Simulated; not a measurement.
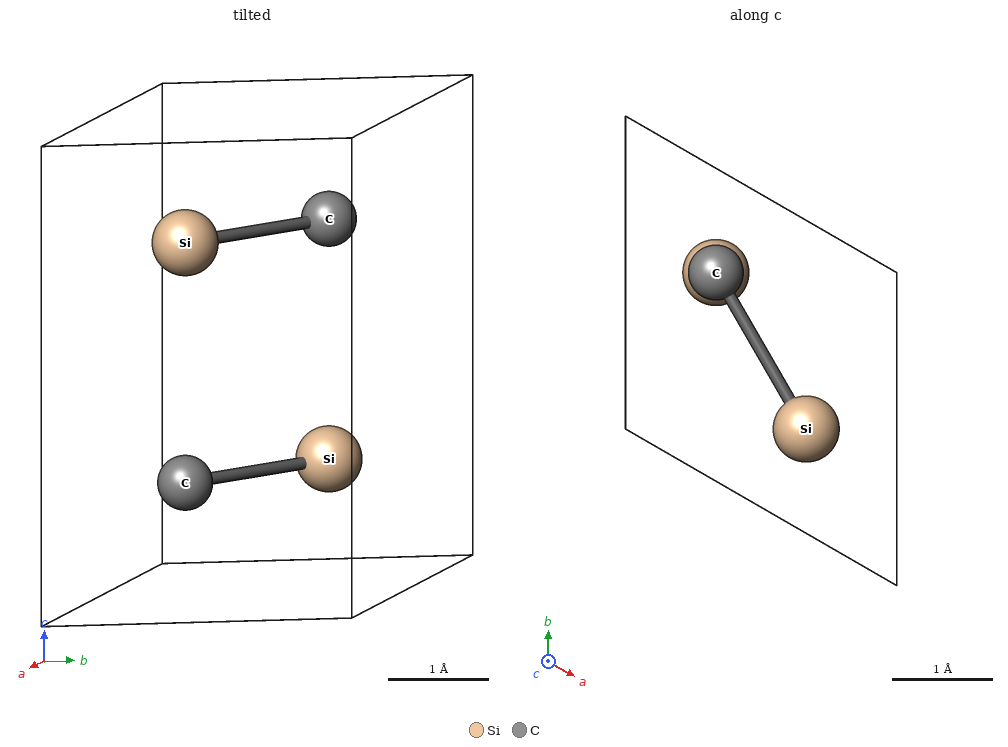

Shown here is a ball-and-stick view of the crystal, taken slightly off an axis and along the c axis. The frame is the conventional unit cell; atoms at its boundary are shown with their periodic copies.

SiC, space group P6_3/mmc (No. 194), a = 3.14 Å, b = 3.14 Å, c = 4.93 Å, α = 90.00°, β = 90.00°, γ = 120.00°.

Results below were computed with DFT, r2SCAN, plane waves, PAW; the settings were a basis cut at 500 eV, a 12×12×6 k-point mesh, Fermi-Dirac smearing of 0.02 eV, no spin polarisation.

### Is it conducting or gapped at this level?

A semiconductor at this level, with a gap of 0.11 eV, indirect; the smallest direct gap is 1.87 eV.

### State the hydrostatic pressure.

The computed pressure is 0.0 GPa, close to zero.

The structure comes from a structure type filled with these elements by a generator (whether the compound takes this form wasn't checked). Earlier steps of the study may have refined or changed the cell and positions. The program was used for an electronic-structure calculation on it.

The r2SCAN single point behind this (4 atoms in its input) needed 13 s of wall time on 2 threads (processor not recorded). Command: `dft run input.yaml --threads 2 --pin off --max-ram 2211MiB --backend cpu --events-out ev --progress --plain --runs-dir out`. The program was a development build.
